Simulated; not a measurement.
Run report: AlAs2, single-point calculation

AlAs2 (Fm-3m, 3 atoms in the cell), computed with DFT r2SCAN, scalar-relativistic, plane waves, PAW, no spin polarisation.

The structure was made by swapping elements on the sites of another compound; it need not be a known phase. It belongs to a series of runs on one base structure; here: fluorite type (Fm-3m, No. 225).

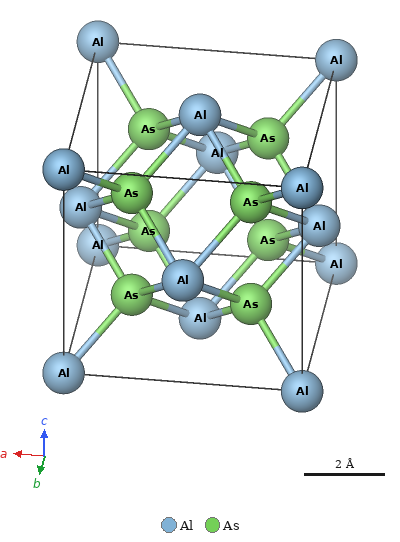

Figure 1. The input geometry (ball-and-stick view of the cell 4 times as large as that of the calculation, set on its symmetry axes, seen at an oblique angle).

## The input
```yaml
crystal:
  lattice:
    - [0.0, 3.0264422118, 3.0264422118]
    - [3.0264422118, 0.0, 3.0264422118]
    - [3.0264422118, 3.0264422118, 0.0]
  atoms:
    - { symbol: Al, position: [0.0, 0.0, 0.0] }
    - { symbol: As, position: [0.25, 0.25, 0.25] }
    - { symbol: As, position: [0.75, 0.75, 0.75] }
basis:
  ecutwfc: 500
kpoints:
  mp_grid: { grid: [6, 6, 6] }
hamiltonian:
  xc: r2scan
scf:
  occupations: { method: gaussian, width: 0.1 }
  lower_state_search: "off"
output:
  forces: true
  stress: true
  eigenvalues: true
```

Hardware: 1 thread of Intel Xeon @ 2.50GHz (Skylake/Cascade Lake), 192 GiB of memory available, shared host.

Launch command:
```bash
dft run input.yaml --threads 1 --pin off --max-ram 2560MiB --backend cpu --events-out ev --progress --plain --runs-dir out
```

## The program's output
```
Engine: dft, x86_64-unknown-linux-gnu
Pseudopotentials: kind: paw
Pseudopotential: Al, paw, valence charge 3, recommended cutoff 500 eV (meta_gga), Al.paw
Pseudopotential: As, paw, valence charge 15, recommended cutoff 500 eV (meta_gga), As.paw
Functional definition: r2SCAN
  parameter k0 = 0.174
  parameter k1 = 0.065
  parameter a1 = 4.9479
  exchange = r2scan_x(k0 = k0, k1 = k1, a1 = a1)
  correlation = r2scan_c
Crystal: 3 atoms, lattice volume = 55.441 Å³
Basis set: ecut = 500 eV, 1411 PW (Γ), exchange–correlation on 128×128×128 points (64 copies of the dense FFT grid, shifted against one another)
Bands: 21, of which v1, the nominal top of the filled ones, is band 17 counted from 1 (16 counted from 0)
Symmetry: 48 space group operations
Space group: Fm-3m (ITA 225), of the structure as read, at distance tolerance 3.8e-5 Å
k-points: 16 of 216
Non-local potential: Al, projectors of the file, l = 0: 2, l = 1: 2, l = 2: 1
Non-local potential: As, projectors of the file, l = 0: 2, l = 1: 2, l = 2: 3, l = 3: 1
PAW form: soft (Blöchl's): semilocal exchange-correlation on the pseudo side does not see the compensation charge
PAW frozen core: Al, regenerated for the run's functional (the file was generated under x = pbe(κ = 0.804, μ = 0.2195149727645171), c = pbe(β = 0.06672455060314922))
PAW frozen core: As, regenerated for the run's functional (the file was generated under x = pbe(κ = 0.804, μ = 0.2195149727645171), c = pbe(β = 0.06672455060314922))
PAW one-centre angular grid: Al, 302 points (default); XC on 160 Gauss nodes
PAW one-centre angular grid: As, 590 points (default); XC on 160 Gauss nodes
Initial density: superposition of atomic densities (neutral atoms: chi_scale 0, normalization atom), corrected by the library's trained network
Initial wavefunctions: pseudopotential atomic-orbital guess
Functional: x = r2scan, c = r2scan; τ floored in thin density (d = 2e-4 eV/Å³)
SCF iter   1: F=-10268.979321 eV  HF=-10268.955791 eV  |F-HF|=2.35e-2  |Δ(HF+E_count)|=         —  Δρ=4.96e-3  dr2=2.37e-2  dr2_τ=8.68e-3  ethr=1.77e-3  ⟨swp⟩=5.6  Hψ=1622  notcnv=0
preconditioner: auto → LDOS  [metal: Δε(μ)=0.048 eV  Ē_g=10.054 eV  σ=0.100 eV  W_gap=0.25  n_scr=14 (ndim 8)  ℏωp=18.0 eV  f_vac=0.017  D(μ)=2.26/eV (n_scr^D=14)  β→1.0]
SCF iter   2: F=-10268.989210 eV  HF=-10268.996321 eV  |F-HF|=7.11e-3  |Δ(HF+E_count)|=   4.05e-2  Δρ=2.46e-3  dr2=2.45e-3  dr2_τ=6.20e-5  ethr=7.19e-5  ⟨swp⟩=2.0  Hψ=858  notcnv=0  defer=6
SCF iter   3: F=-10268.992153 eV  HF=-10268.993855 eV  |F-HF|=1.70e-3  |Δ(HF+E_count)|=   2.47e-3  Δρ=1.35e-3  dr2=1.67e-3  dr2_τ=7.78e-6  ethr=7.42e-6  ⟨swp⟩=2.0  Hψ=677  notcnv=0  defer=6
SCF iter   4: F=-10268.993033 eV  HF=-10268.993399 eV  |F-HF|=3.66e-4  |Δ(HF+E_count)|=   4.56e-4  Δρ=5.39e-4  dr2=2.99e-4  dr2_τ=8.20e-7  ethr=5.05e-6  ⟨swp⟩=3.0  Hψ=670  notcnv=0  defer=6
SCF iter   5: F=-10268.993228 eV  HF=-10268.993243 eV  |F-HF|=1.47e-5  |Δ(HF+E_count)|=   1.56e-4  Δρ=9.67e-5  dr2=8.29e-6  dr2_τ=4.91e-8  ethr=9.07e-7  ⟨swp⟩=2.0  Hψ=663  notcnv=0  defer=6
SCF iter   6: F=-10268.993237 eV  HF=-10268.993237 eV  |F-HF|=2.15e-7  |Δ(HF+E_count)|=   5.88e-6  Δρ=1.77e-5  dr2=3.05e-7  dr2_τ=1.08e-9  ethr=2.51e-8  ⟨swp⟩=2.0  Hψ=601  notcnv=0  defer=6
SCF iter   7: F=-10268.993237 eV  HF=-10268.993237 eV  |F-HF|=8.84e-10  |Δ(HF+E_count)|=   9.08e-8  Δρ=1.23e-6  dr2=1.17e-9  dr2_τ=7.16e-12  ethr=3.03e-10  ⟨swp⟩=6.8  Hψ=1429  notcnv=0
SCF 1 converged in 7 iterations: F = -10268.993237 eV  dr2 = 1.17e-9
  greatest PAW one-centre occupation: 0.999 electrons in one spin orbital (limit 2), on the As atom at site 2 (counted from 0), in its partial waves of l = 2
SCF converged after 7 iterations
Free energy (F): -10268.993237 eV
Harris-Foulkes:  -10268.993237 eV  (|F-HF|=8.84e-10)
Internal energy: -10268.982505 eV  (E = F + TS)
E sigma→0 (E₀):  -10268.987871 eV
Entropy (-TS):   -0.010732 eV (-3.577 meV/atom)
Fermi energy:    11.079335 eV
--- Per-component energies (eV) ---
  E_band       = -459.006280
  E_kinetic    = 233.308293
  E_local      = -3503.468408  (includes V_loc(G=0)·N_el)
  E_nonlocal   = -1331.738277
  E_hartree    = 1947.924150
  E_xc         = -187.315900
  E_vxc        = -203.644547  (∫ρ·V_xc dr)
  E_paw        = -4166.500548  (= ΣΔE_a)
  E_vpaw       = 440.122867  (= ΣTr[D̂ρ^β])
  E_aug_tail   = -0.000013  (compensation charges beyond the density's cutoff)
  E_vtau       = 10.566968  (kinetic-family band-sum trace: ∫τ·v_τ [+ j·A + Jᵃ·Aᵃ] dr)
  E_ewald      = -3258.216879
  E_core_change = -2.974924  (= ΣΔE_core)
  E_smearing   = -0.010732  (= −TS)
  E_closure    = 0.000000  (closes the sum)
  Σ components = -10268.993237   (vs F -10268.993237, Δ=0.00e0)
--- Forces (eV/Å), atoms counted from 1 ---
  atom   1  Al    -0.00000000     0.00000000    -0.00000000
  atom   2  As    -0.00000000    -0.00000000     0.00000000
  atom   3  As    -0.00000000     0.00000000     0.00000000
  max |Σ_I F_I| component: 8.67e-19 eV/Å
--- Stress (GPa, compression-positive) ---
        8.118796       0.000000      -0.000000
       -0.000000       8.118796      -0.000000
        0.000000       0.000000       8.118796
  P = ⅓ Tr σ = 8.1188 GPa (81.188 kbar)
--- Band table (eV; the first three rows and the last of 16) ---
  k-point 0: bands = ["-25.8822", "-25.8822", "-25.8722", "-25.8722", "-25.8722", "-25.8511", "-25.8511", "-25.8511", "-25.8269", "-25.8269", "-4.4672", "2.7856", "7.3235", "7.3235", "7.3235", "10.3940", "10.3940", "10.3940", "13.2277", "13.9250", "13.9250"]
  k-point 1: bands = ["-25.8785", "-25.8785", "-25.8708", "-25.8706", "-25.8706", "-25.8524", "-25.8523", "-25.8523", "-25.8306", "-25.8306", "-4.1550", "1.9168", "7.1818", "7.2659", "7.2659", "9.8289", "10.0068", "10.0068", "13.8957", "13.8957", "13.9492"]
  k-point 2: bands = ["-25.8685", "-25.8685", "-25.8669", "-25.8665", "-25.8665", "-25.8560", "-25.8560", "-25.8560", "-25.8407", "-25.8407", "-3.2370", "0.0937", "6.8105", "7.2868", "7.2868", "9.0252", "9.0252", "9.3236", "15.0330", "15.3315", "15.3315"]
  k-point 15: bands = ["-25.8746", "-25.8707", "-25.8659", "-25.8643", "-25.8609", "-25.8605", "-25.8577", "-25.8526", "-25.8438", "-25.8341", "-1.5749", "-0.4916", "2.5060", "4.4010", "6.7855", "10.3959", "11.9345", "13.5933", "14.7749", "15.6587", "18.7329"]
```

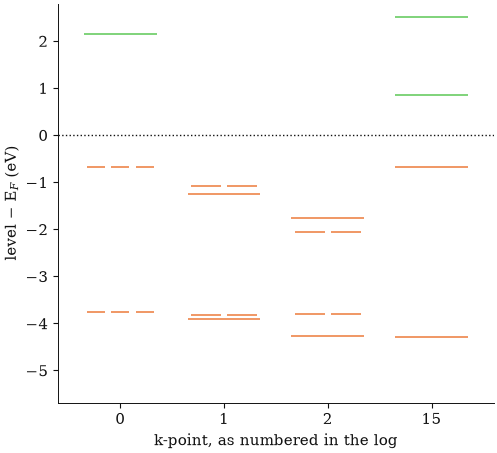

Figure 2. Kohn–Sham levels near the Fermi level (dotted) at the few k-points that the log prints; levels within 0.02 eV of each other stand side by side. The system is metallic on the full mesh.

## Results in brief

| quantity | value |
| --- | --- |
| outcome | converged |
| space group (tolerance 0.01 Å) | Fm-3m (225) |
| electrons treated | 33 |
| free energy | −10268.9932 eV |
| Fermi energy | 11.079 eV |
| gap on the k-point mesh | none (metallic) |
| pressure | 8.12 GPa |
| largest force (length of the vector) | under 0.001 eV/Å |
| wall time | 4.7 s |
| peak memory | 0.51 GiB |

## Remarks

The cell is under a pressure of 8.1 GPa at this level, so it is not at its volume of zero pressure.
